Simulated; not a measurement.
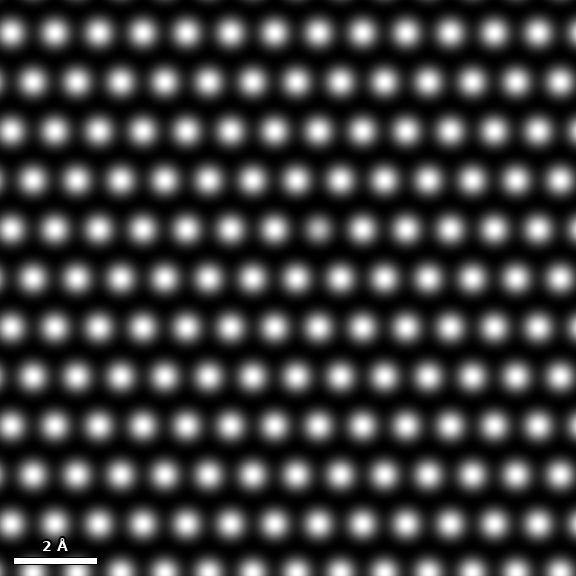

Dark-field STEM-like image of C (Im-3m, No. 229) along [210]. The image is simulated as a sum over atoms of Z^1.7, blurred by a 0.56 Å probe (no channelling). The probe carries 25 % of its weight in a tail 2.5 times as wide.

The sample is 4 repeats (21.4 Å) thick. One point defect was put into the perfect crystal, without relaxing the atoms around it. Brightness is counted from the darkest point of the image. Host structure: coordinates from a relaxation with DFT, r2SCAN, plane waves (500 eV) with PAW, scalar-relativistic; the starting structure was generated, so it need not be a known form of this composition.

> Where is the defect (in Å from the left and the top edge), and what does its contrast suggest?

At about 8 Å from the left and 6 Å from the top. The column is dimmer, which points to a vacancy or a lighter atom. The column holds 4 atoms (C) through the sample, and one C atom is missing, so its peak drops to about 75 % of that of its equals.

The r2SCAN relaxation behind this took 7.4 s of wall time on one thread of Intel Xeon Platinum 8259CL (Skylake/Cascade Lake). Command: `dft run input.yaml --threads 1 --pin off --max-ram 3584MiB --backend cpu --events-out ev --progress --plain --runs-dir out`. The host was shared with other jobs. The program was a development build.
